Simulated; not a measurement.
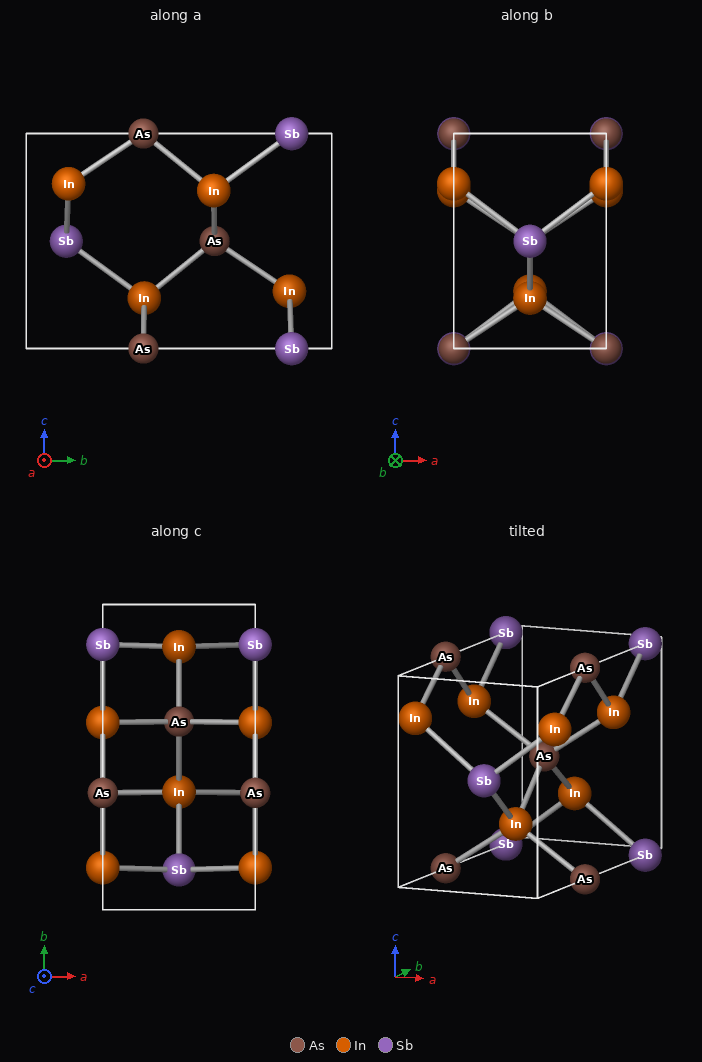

Ball-and-stick drawing of the structure, looking along the a axis, along the b axis, along the c axis and slightly off an axis. The parallelepiped is the conventional unit cell.

Lattice parameters: a = 4.5355 Å, b = 9.0833 Å, c = 6.3953 Å, α = 90.000°, β = 90.000°, γ = 90.000°.

Reconstruct the structure as a CIF with its space group and independent sites, with free fractional coordinates to two decimals.

```cif
data_structure
_symmetry_space_group_name_H-M 'P m n 21'
_symmetry_Int_Tables_number 31
_cell_length_a 4.5355
_cell_length_b 9.0833
_cell_length_c 6.3953
_cell_angle_alpha 90.000
_cell_angle_beta 90.000
_cell_angle_gamma 90.000
_cell_volume 263.47
loop_
_atom_site_label
_atom_site_type_symbol
_atom_site_symmetry_multiplicity
_atom_site_Wyckoff_symbol
_atom_site_fract_x
_atom_site_fract_y
_atom_site_fract_z
_atom_site_occupancy
As1 As 2 a 0.00 0.38 0.00 1
In1 In 2 a 0.50 0.39 0.23 1
Sb1 Sb 2 a 0.00 0.87 0.00 1
In2 In 2 a 0.50 0.86 0.27 1
```

Its origin is a structure type filled with these elements by a generator (whether the compound takes this form wasn't checked). The geometry was optimised with DFT, PBE, plane waves, PAW.

Run time: the PBE relaxation behind this (8 atoms in its input) needed 94 s on 4 threads of Arm Neoverse V1, with a peak memory of 0.95 GiB. Command: `dft run input.yaml --threads 4 --pin off --max-ram 6451MiB --backend cpu --events-out ev --progress --plain --runs-dir out`. The host was shared, so the time is rough. The program was a development build.
